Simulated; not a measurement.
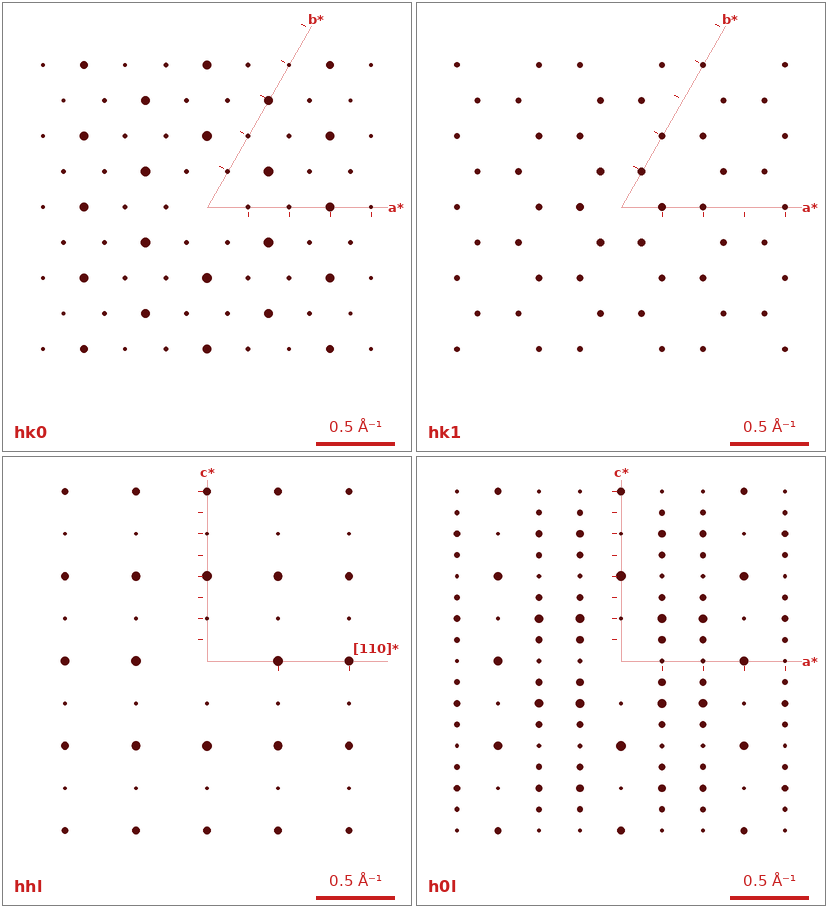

Simulated precession-type sections (X-rays; kinematic intensities, B = 0.5 Å²). The ticks mark integer indices of the conventional cell.

### What cell do the layers give?

a* = 0.265, b* = 0.265, c* = 0.137 Å⁻¹, γ* = 60°; the cell is hexagonal with a = 4.36 Å, c = 7.31 Å (hexagonal axes).

### List the systematic absences.

Reflections are present only under these conditions. hkl: no condition; hk0: no condition; h0l: no condition; hhl: l = 2n; 00l: l = 2n. The lattice is primitive (P). Further gaps, such as 0 3 1, 3 0 1, 3 0 3, come from atoms on special positions, not from the group's general conditions.

### Which space groups fit?

The intensities have Laue symmetry 6/mmm (the hk0 layer shows 6mm, hk1 shows 6mm). With these conditions the candidates are P6_3mc (No. 186), P-62c (No. 190), P6_3/mmc (No. 194). Diffraction geometry alone does not choose among them; the structure has P6_3/mmc. The compound is LuBi. Structure: the geometry relaxed at fixed volume with DFT PBEsol, scalar-relativistic, plane waves, PAW; the starting structure was generated, so it need not be a known form of this composition.

The PBEsol fixed-volume relaxation behind this (4 atoms in its input) took 20 s (wall time) on 4 threads (processor not recorded). The program was a development build.
